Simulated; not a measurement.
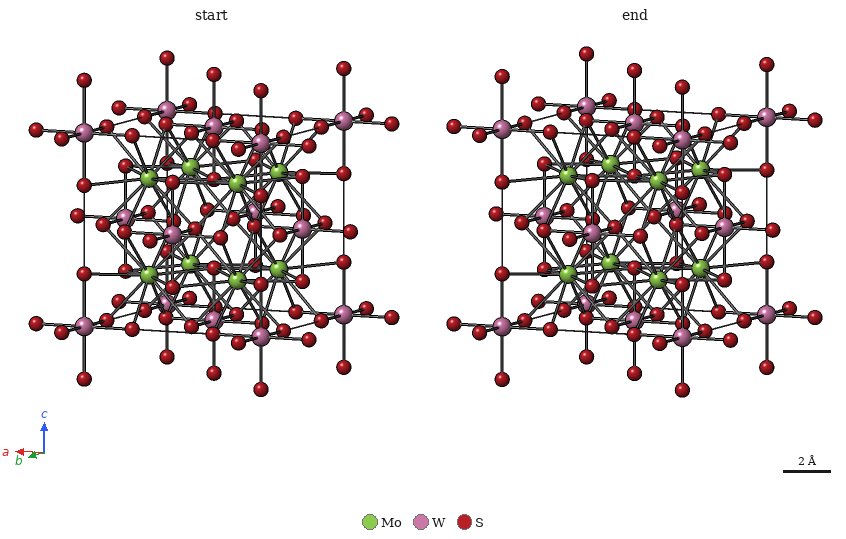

The structure of crystalline Mo2WS6 (built on the Cs2SnI6-225 type type) before (left) and after (right) a relaxation, at one scale.

The picture is a ball-and-stick view of the conventional cell (4 times the calculation's cell), seen from a free direction. Lengths and directions refer to the drawn axes.

Computed with an electronic-structure code, DFT, r2SCAN+rVV10, plane waves, PAW.

Input
```yaml
crystal:
  lattice:
    - [0.0, 4.2015672792, 4.2015672792]
    - [4.2015672792, 0.0, 4.2015672792]
    - [4.2015672792, 4.2015672792, 0.0]
  atoms:
    - { symbol: Mo, position: [0.25, 0.25, 0.25] }
    - { symbol: Mo, position: [0.75, 0.75, 0.75] }
    - { symbol: W, position: [0.0, 0.0, 0.0] }
    - { symbol: S, position: [0.2714921396, 0.7285078604, 0.7285078604] }
    - { symbol: S, position: [0.7285078604, 0.2714921396, 0.7285078604] }
    - { symbol: S, position: [0.2714921396, 0.7285078604, 0.2714921396] }
    - { symbol: S, position: [0.7285078604, 0.2714921396, 0.2714921396] }
    - { symbol: S, position: [0.7285078604, 0.7285078604, 0.2714921396] }
    - { symbol: S, position: [0.2714921396, 0.2714921396, 0.7285078604] }
kpoints:
  mp_grid: { grid: [6, 6, 6] }
hamiltonian:
  xc: r2scan
  dispersion: rvv10
scf:
  occupations: { method: fermi_dirac, width: 0.03 }
relax:
  f_tol: 0.01
  cell: {}
  max_steps: 120
output:
  write_density: true
  write_potential: true
  elf: true
  volumetric_format: npy
```

Launched with:
```bash
dft run input.yaml --threads 4 --pin off --max-ram 4608MiB --backend cpu --events-out ev --progress --plain --runs-dir out
```

### Describe what moved and what it gained.

Over 3 accepted moves (4 points after the start) the energy falls by 0.178 eV per cell of the calculation. The largest force component goes from 0.47 to 0.00022 eV/Å. The pressure goes from 4.87 to 0.00 GPa. The SCF was repeated once at an unchanged geometry on a basis and grid sized afresh for the cell, which shifted the energy by 2.5 meV per cell of the calculation at most. The largest moves relative to the cell, 0.037 Å, are those of S4, S5, S6, S7, S8 and S9. S6 goes along −b. Mo and W stay in place. Cell: a = b = c 8.403 → 8.568 Å (+2.0 %). Volume +6.0 %. Among the contacts that change: Mo1–S4 2.976 → 3.033 Å, W3–S4 2.281 → 2.289 Å. The space group stays Fm-3m (No. 225).

The r2SCAN+rVV10 relaxation behind this (9 atoms in its input) needed 4 min of wall time on 4 threads of Intel Xeon at 2.5 GHz (Skylake/Cascade Lake), with a peak memory of 1.2 GiB. The host was shared, so the time is rough. The program was a development build.
